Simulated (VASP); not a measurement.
Ge (2 atoms in the cell), run with VASP.

INCAR
```
ENCUT = 520.000000
EDIFF = 1.00e-07
GGA = PE
PREC = Accurate
IBRION = -1
ISIF = 2
NBANDS = 21
NSW = 0
LASPH = .TRUE.
LCHARG = .FALSE.
LWAVE = .FALSE.
LREAL = .FALSE.
NELM = 74
ISMEAR = -1
SIGMA = 3.0
```

KPOINTS
```
KPOINTS created by Atomic Simulation Environment
0
Gamma
8 8 8
0 0 0
```

POSCAR
```
Ge
 1.0000000000000000
     0.0051063723000000    2.8368735120999999    2.8368735120999999
     2.8368735120999999    0.0051063723000000    2.8368735120999999
     2.8419798844000002    2.8419798844000002    0.0000000000000000
 Ge
   2
Cartesian
 -0.0000000000000000 -0.0000000000000000  0.0012634918229594
  1.4209899422000003  1.4209899422000003  1.4171732642270405
```

How does the iteration go?

Answer. The run converged; it took 19 steps. The energy change falls almost steadily, with no more than small rises or pauses. The input holds a fault (smearing far too wide). The SCF closed all the same, which doesn't make the results meaningful for the real system.

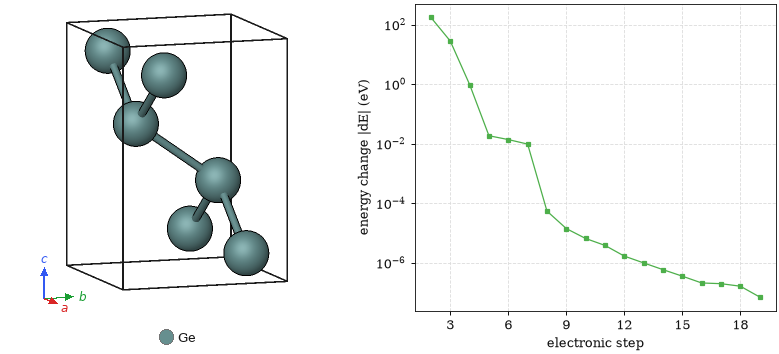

Beside the plot: the structure in its conventional cell.

Electronic steps of a calculation: energy change |dE|.

Run time: the VASP run behind this (2 atoms in its input) took 47 s (wall time) on one MPI rank of Intel Xeon 6975P-C. Command: `mpirun -np 1 vasp_std`. The host was shared with other jobs, which can slow a run.
